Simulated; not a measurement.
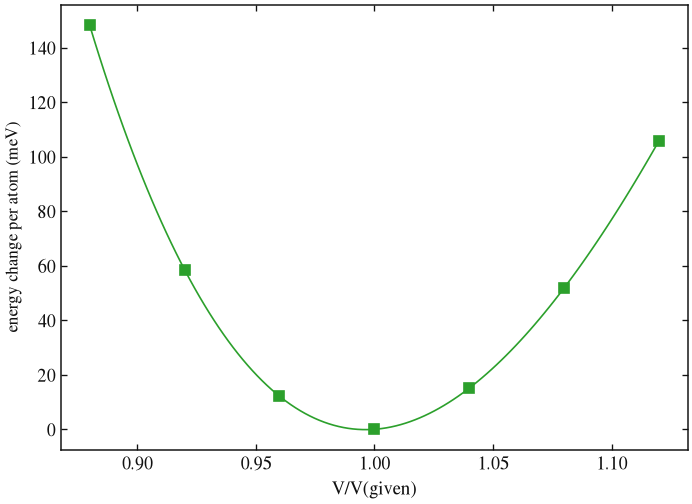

The figure shows the energy change per atom against V/V(given).

Calculation: plane-wave DFT, scalar-relativistic PAW made under PBE with cores redone for the functional, no dispersion; the given relaxed cell is scaled uniformly, energy at zero smearing counts from the unscaled cell, pressure at the given Fermi-Dirac smearing is positive in compression. Level: PBEsol, no spin polarisation.

> For which of these solids was it computed?
A. Si, P6/mmm (No. 191), 14.4 Å³/atom
B. Tl, P6_3/mmc (No. 194), 28.6 Å³/atom
C. Ru, P6_3/mmc (No. 194), 13.3 Å³/atom
D. Co, Im-3m (No. 229), 10.1 Å³/atom

D, Co: energy change per atom from 0 meV to 148 meV, V0 10.1 Å³/atom, B0 273 GPa. The others give: Si, energy change per atom from 0.00 meV to 82.39 meV, V0 14.42 Å³/atom, B0 103 GPa; Ru, energy change per atom from 0 meV to 263 meV, V0 13.32 Å³/atom, B0 347 GPa; Tl, energy change per atom from 0.00 meV to 60.93 meV, V0 28.57 Å³/atom, B0 36.5 GPa.

For Co, limits of the calculation: held non-magnetic: a magnetic state may lie lower.

Timing: 28 timed runs behind this (PBEsol equation of state) took 1.1 to 3.7 s of wall time each (median 1.5 s), on 2 to 4 threads of Arm Neoverse V1 (where recorded). Some hosts were shared with other jobs. The program was a development build.
